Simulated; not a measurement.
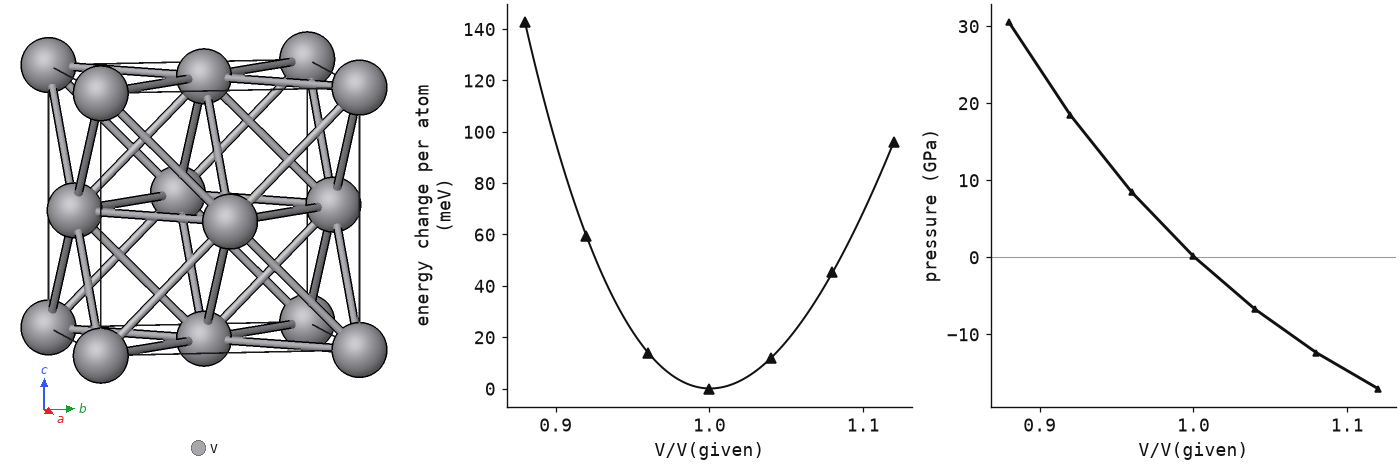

Plotted: energy change per atom and pressure against V/V(given) for V, space group Fm-3m (No. 225). The conventional cell is drawn beside the plot.

The given structure:
```
CELL_PARAMETERS angstrom
0.00000 1.89997 1.89997
1.89997 0.00000 1.89997
1.89997 1.89997 0.00000
ATOMIC_POSITIONS crystal
V 0.00000 0.00000 0.00000
```

Computed with an electronic-structure code: plane-wave DFT, scalar-relativistic PAW made under PBE with cores redone for the functional, no dispersion; the given relaxed cell is scaled uniformly, energy at zero smearing counts from the unscaled cell, pressure at the given Fermi-Dirac smearing is positive in compression. Level: r2SCAN, spin-polarised. The state reached is without moments.

```json
{"setting": "wave cutoff", "value": "500 eV"}
{"setting": "smearing width", "value": "0.05 eV"}
{"setting": "k mesh", "value": "16×16×16"}
```

V(given) is 13.72 Å³/atom.

### What equilibrium volume and bulk modulus follow from the curve?

A third-order Birch–Murnaghan fit gives V0 = 13.72 Å³/atom, B0 = 188 GPa and B′ = 3.7.

### What does the pressure do across the range?

It falls from 30.49 GPa at V/V(given) 0.88 to −17.05 GPa at 1.12, and changes sign near 1.00.

Note: search for a lower magnetic state is off.

The computed values:

```
V/V(given)  energy change per atom (meV)  pressure (GPa)
      0.88                           143           30.49
      0.92                            59           18.43
      0.96                            14            8.41
      1.00                             0            0.12
      1.04                            12           -6.74
      1.08                            45          -12.40
      1.12                            96          -17.05
```

Time and hardware: 7 timed runs behind this (r2SCAN equation of state) took 6.5 to 12 s of wall time each (median 9.5 s), on 2 threads of Arm Neoverse V1. Launch command: `dft run input.yaml --threads 2 --pin off --max-ram 6144MiB --backend cpu --events-out ev --progress --plain --runs-dir out`. The hosts were shared with other jobs. The program was a development build.
